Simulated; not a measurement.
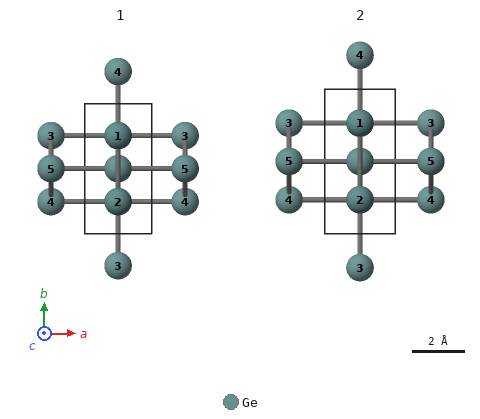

Two geometries of a crystal of Ge (a generated structure, set up in Pmmm) (coarse preliminary run), drawn at one scale. One is the start of a relaxation, the other its converged end. Style: ball-and-stick. Shown: the cell of the calculation, along the c axis.

Method: DFT PBE, scalar-relativistic, plane waves, PAW. Settings: plane-wave cutoff 420 eV; k-point mesh 6 × 4 × 4; occupations gaussian; smearing width 0.1 eV; no spin polarisation; cell and atoms relaxed; force threshold 0.04 eV/Å; at most 70 steps.

Question: Which of the two is the end point?

Answer: Structure 2 is the relaxed one. The largest moves relative to the cell, 0.064 Å, are those of Ge1, Ge2, Ge3 and Ge4. Ge3 goes roughly along +b. The volume changes by +20.7 %, with a 2.590 → 2.737 Å (+5.7 %), b 5.023 → 5.577 Å (+11.0 %), c 6.892 → 7.090 Å (+2.9 %). Near-neighbour distances that change, for instance: Ge1–Ge2 2.550 → 2.958 Å, Ge1–Ge5 2.524 → 2.677 Å, Ge1–Ge1 2.590 → 2.737 Å, Ge1–Ge2 (another image) 2.473 → 2.619 Å. Among the angles between lasting bonds that change: Ge1–Ge5–Ge3 119.3° → 112.9°, Ge1–Ge5–Ge2 60.7° → 67.1°, Ge2–Ge1–Ge5 59.7° → 56.5°. The space group stays Pmmm (No. 47). The energy falls by 180 meV per atom in 9 accepted moves (13 points after the start). Largest force component: 0.3 eV/Å at the start, 0.0048 eV/Å at the end. Pressure: 17.23 GPa at the start and 0.01 GPa at the end. The line search rejected the trial steps at points 7, 9 of the run, counted from 0. At 2 points the geometry stayed and the basis and grid were re-selected for the new cell (energy shift of 3.2 meV per atom at most each time). Cost: 2.1 min on 1 thread of Arm Neoverse V1, on a shared host, peak memory 0.42 GiB.

Limits of the set-up: the k-point mesh may be coarse for a cell with partly filled bands.
